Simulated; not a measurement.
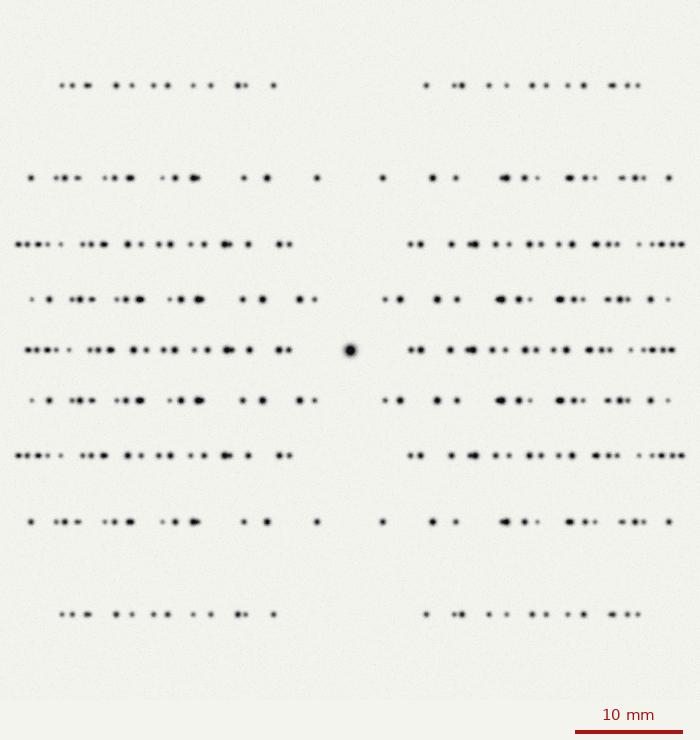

Simulated X-ray rotation photograph: Mo Kα radiation (λ = 0.7107 Å), cylindrical film of radius 28.65 mm unrolled, rotation axis vertical and normal to the beam, kinematic intensities without Lorentz or polarisation factors, the film spanning ±63° about the beam; spots down to d = 0.67 Å.

> Measure the layer lines and find the identity period along the axis.

The first layer line lies 4.8 mm from the equator, so tan ν = 0.166, sin ν = 0.164 and the period is λ/sin ν = 4.33 Å. Further lines follow at 9.9, 16.2, 24.9 mm.

The crystal is ThAs, space group Fm-3m (No. 225), a = 6.127 Å. Structure: the input geometry of an electronic-structure calculation (not necessarily at equilibrium).

> About which axis was it rotated?

About [110] (or an equivalent direction), whose length in the conventional cell is 8.665 Å; the F centring shortens the period to 1/2 of it.

Time and hardware: a run of the PBE single point behind this (2 atoms in its input) took 0.54 s of wall time on 4 threads of Arm Neoverse V1, with a peak memory of 0.35 GiB. The host was shared with other jobs. The program was a development build.
